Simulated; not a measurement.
# Band-structure calculation of PbI$_{2}$ (part 1 of 2)

- system: PbI$_{2}$ (slab, 12 atoms in the cell)
- method: DFT PBE+D3(BJ), scalar-relativistic, plane waves, PAW, no spin polarisation

It belongs to a series of runs on one base structure; here: bands of the relaxed slab. Figures and captions count atoms from 1; the log counts them from 0 in places.

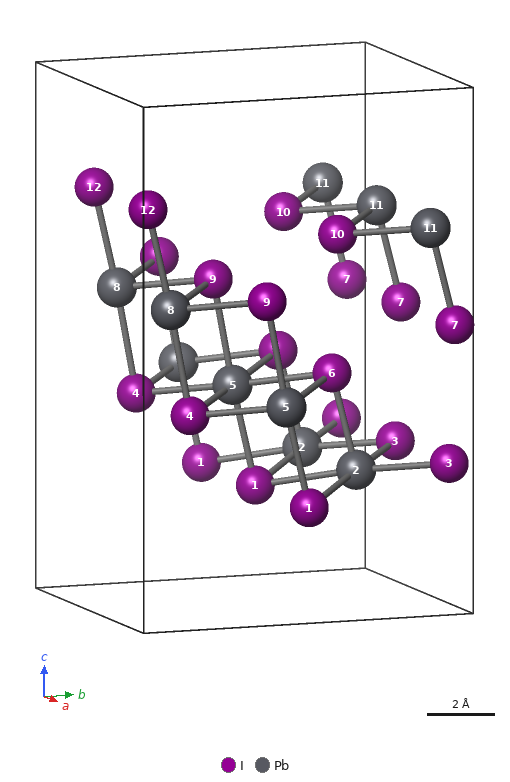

The input geometry (ball-and-stick view of the 2 × 1 repeat of the cell, with the vacuum cut short, seen slightly off an axis; atoms are numbered from 1 in the order of the input). An atom can appear more than once, as a periodic image.

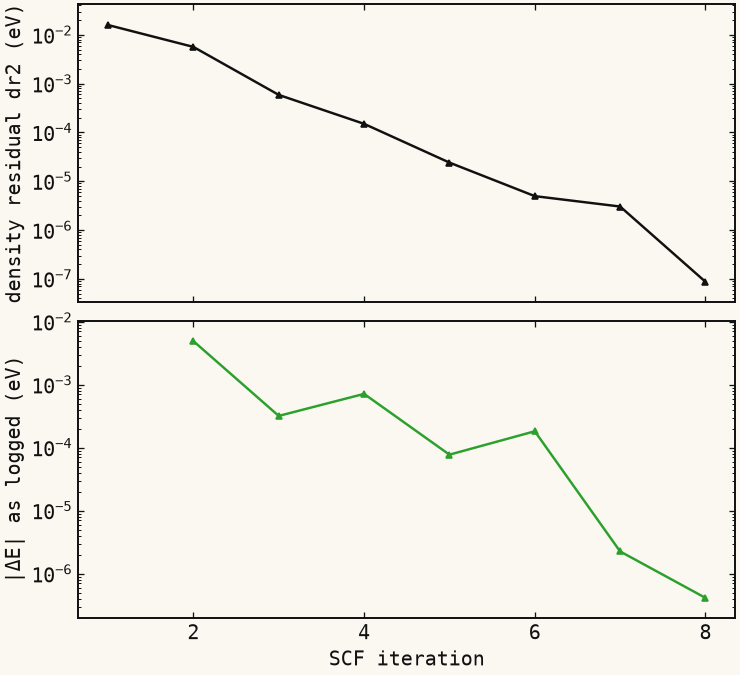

Convergence of the self-consistent field: density residual dr2 and size of the energy change against the SCF iteration. The residual falls at every step.

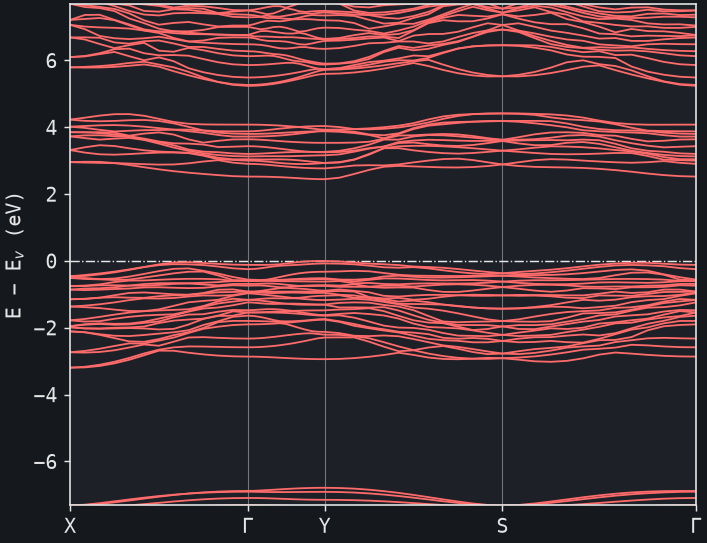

Band structure along X–Γ–Y–S–Γ, with energies from the valence-band top. There is a gap of 2.45 eV on this path, direct, at Y.

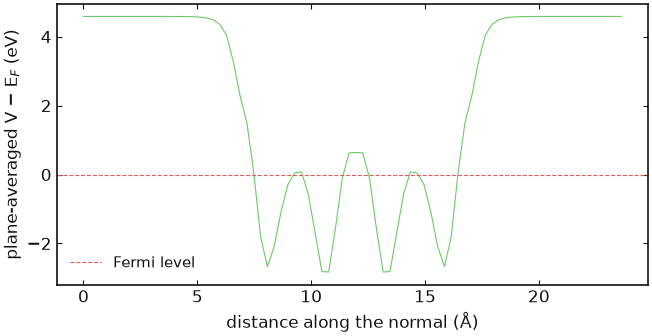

Plane average of the electrostatic potential energy of an electron across the cell, from the Fermi level. The vacuum level lies 4.59 eV above the Fermi level.

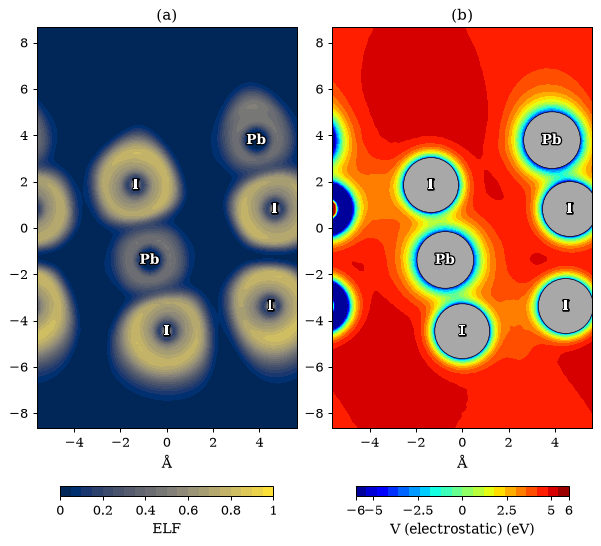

(a) ELF; (b) electrostatic potential (local pseudopotential plus Hartree) felt by an electron on the (100) plane of the calculation cell, a cut from vacuum to vacuum. Grey discs, where drawn, cover atomic cores. The section cuts through I and Pb sites. Pb–I (3.07 Å): the ELF peaks at about 0.70 in the valence shell of I, 1.2 Å from its nucleus, and drops to about 0.25 between the two atoms. Pb–I (3.29 Å): the ELF peaks at about 0.75 in the valence shell of I, 1.2 Å from its nucleus, and drops to about 0.20 between the two atoms. The fields are those of the smooth PAW valence density.

The input that produced these results follows, with the program's output.

### Input
```yaml
crystal:
  lattice:
    - [4.5526238368, 0.0, 0.0]
    - [0.0, 10.5305990622, 0.0]
    - [0.0, 0.0, 23.9309119463]
  atoms:
    - { symbol: I, position: [0.0, 0.5028594855, 0.3136018158] }
    - { symbol: Pb, position: [0.5, 0.7271975253, 0.341712904] }
    - { symbol: I, position: [0.0, 0.9275348842, 0.3590176375] }
    - { symbol: I, position: [0.5, 0.2231137584, 0.4226650931] }
    - { symbol: Pb, position: [0.0, 0.4336835094, 0.4421826114] }
    - { symbol: I, position: [0.5, 0.6536664358, 0.4660037698] }
    - { symbol: I, position: [0.0, 0.9445581359, 0.5339918883] }
    - { symbol: Pb, position: [0.5, 0.1645418236, 0.5578230168] }
    - { symbol: I, position: [0.0, 0.3751079722, 0.5773340207] }
    - { symbol: I, position: [0.5, 0.6706883012, 0.6409798312] }
    - { symbol: Pb, position: [0.0, 0.8710256822, 0.6582894006] }
    - { symbol: I, position: [0.5, 0.0953660341, 0.6863980109] }
basis:
  ecutwfc: 420
kpoints:
  mp_grid: { grid: [6, 3, 1] }
  band_path:
    path: [[0.5, 0, 0], [0, 0, 0], [0, 0.5, 0], [0.5, 0.5, 0], [0, 0, 0]]
    npoints: 12
hamiltonian:
  xc: pbe
  dispersion: d3bj
scf:
  occupations: { method: gaussian, width: 0.05 }
  n_extra_bands: 30
output:
  forces: true
  eigenvalues: true
  populations: true
  fatbands: true
  write_density: true
  write_potential: true
  elf: true
  volumetric_format: npy
efield:
  axis: 3
  dipole_correction: true
  ramp_width: 0.04
```

Launched with:
```bash
dft run input.yaml --threads 4 --pin off --max-ram 10240MiB --backend cpu --events-out ev --progress --plain --runs-dir out
```

### Log
```
scf.n_extra_bands = 30 over 96 filled bands (N_el = 192.0): the run solves 126 bands
Engine: dft, x86_64-unknown-linux-gnu
Pseudopotentials: kind: paw
Pseudopotential: I, paw, valence charge 17, recommended cutoff 420 eV (normal), I.paw
Pseudopotential: Pb, paw, valence charge 14, recommended cutoff 420 eV (normal), Pb.paw
Functional definition: PBE
  parameter kappa = 0.804
  parameter beta = 0.06672455060314922
  exchange = pbe_x(kappa = kappa, mu = beta*pi^2/3)
  correlation = pbe_c(beta = beta)
Crystal: 12 atoms, lattice volume = 1147.292 Å³
Basis set: ecut = 420 eV, 22403 PW (Γ), exchange–correlation on 64×144×320 points (8 copies of the dense FFT grid, shifted against one another)
Bands: 126, of which v1, the nominal top of the filled ones, is band 96 counted from 1 (95 counted from 0)
Symmetry: 2 space group operations
Space group: Pm (ITA 6), of the structure as read, at distance tolerance 1.0e-4 Å
k-points: 8 of 18 (time reversal used)
Non-local potential: I, projectors of the file, l = 0: 2, l = 1: 2, l = 2: 2, l = 3: 2
Non-local potential: Pb, projectors of the file, l = 0: 2, l = 1: 2, l = 2: 2, l = 3: 2
PAW form: soft (Blöchl's): semilocal exchange-correlation on the pseudo side does not see the compensation charge
PAW one-centre angular grid: I, 590 points (default); XC on 64 Gauss nodes
PAW one-centre angular grid: Pb, 590 points (default); XC on 64 Gauss nodes
Initial density: superposition of atomic densities (neutral atoms: chi_scale 0, normalization atom), corrected by the library's trained network
Initial wavefunctions: pseudopotential atomic-orbital guess
Functional: x = pbe(κ = 0.804, μ = 0.2195149727645171), c = pbe(β = 0.06672455060314922)
```

Timing: the PBE+D3(BJ) single point behind this (12 atoms in its input) took 1.7 min (wall time) on 4 threads of AMD EPYC 9R45 (Zen 5), with a peak memory of 6.3 GiB. The host was shared, so the time is rough. The program was a development build.
